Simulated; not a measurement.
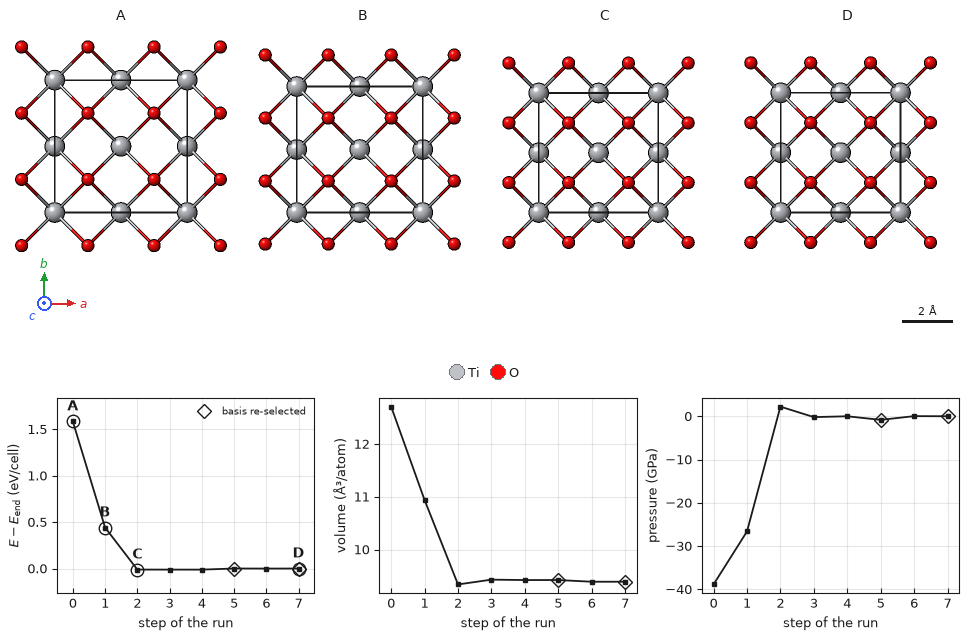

Frames of a relaxation of crystalline TiO₂ (built on the fluorite type), marked on the history of the run. A ball-and-stick model of the conventional cell (4 times the calculation's cell), seen along the c axis. Lengths and directions refer to the drawn axes.

These are results of an electronic-structure code, DFT, PBE, plane waves, PAW, not measurements.

Input file:
```yaml
crystal:
  lattice:
    - [0.0, 2.6712364209, 2.6712364209]
    - [2.6712364209, 0.0, 2.6712364209]
    - [2.6712364209, 2.6712364209, 0.0]
  atoms:
    - { symbol: Ti, position: [0.0, 0.0, 0.0] }
    - { symbol: O, position: [0.25, 0.25, 0.25] }
    - { symbol: O, position: [0.75, 0.75, 0.75] }
kpoints:
  mp_grid: { grid: [8, 8, 8] }
hamiltonian:
  xc: pbe
scf:
  occupations: { method: fermi_dirac, width: 0.02 }
relax:
  f_tol: 0.005
  cell: {}
```

Command:
```bash
dft run input.yaml --threads 2 --pin off --max-ram 2211MiB --backend cpu --events-out ev --progress --plain --runs-dir out
```

### What happens along the run?

The atoms keep their places relative to the cell (all moves are under 0.005 Å). The volume changes by −26.1 %, with a = b = c 5.342 → 4.830 Å (−9.6 %). Some distances before and after: Ti1–O2 2.313 → 2.091 Å. The space group stays Fm-3m (No. 225). The energy falls by 1.584 eV per cell of the calculation in 5 accepted moves (7 points after the start). All forces vanish by symmetry, so only the cell relaxes. The pressure goes from −38.88 to 0.00 GPa. The SCF was repeated twice at an unchanged geometry on a basis and grid sized afresh for the cell, which shifted the energy by 12.1 meV per cell of the calculation at most. Energy changes below include the shifts from bases selected anew. From step 0 to 1: volume −13.9 %, energy −1.142 eV per cell of the calculation. From step 1 to 2: volume −14.6 %, energy −0.453 eV per cell of the calculation. From step 2 to 7: volume +0.6 %, energy +11.3 meV per cell of the calculation.

```csv
step,"E − E(0), meV/atom","pressure, GPa","volume, Å³/atom",note
0,0.00,-38.88,12.707,
1,-380.75,-26.64,10.938,
2,-531.75,2.22,9.338,
3,-531.84,-0.20,9.429,
4,-531.89,0.00,9.421,
5,-527.87,-0.84,9.421,"same geometry, new basis"
6,-528.12,0.03,9.389,
7,-527.98,0.00,9.389,"same geometry, new basis"
```

The PBE relaxation behind this (3 atoms in its input) took 4.5 s of wall time on 2 threads of Arm Neoverse V1. The host was shared with other jobs. The program was a development build.
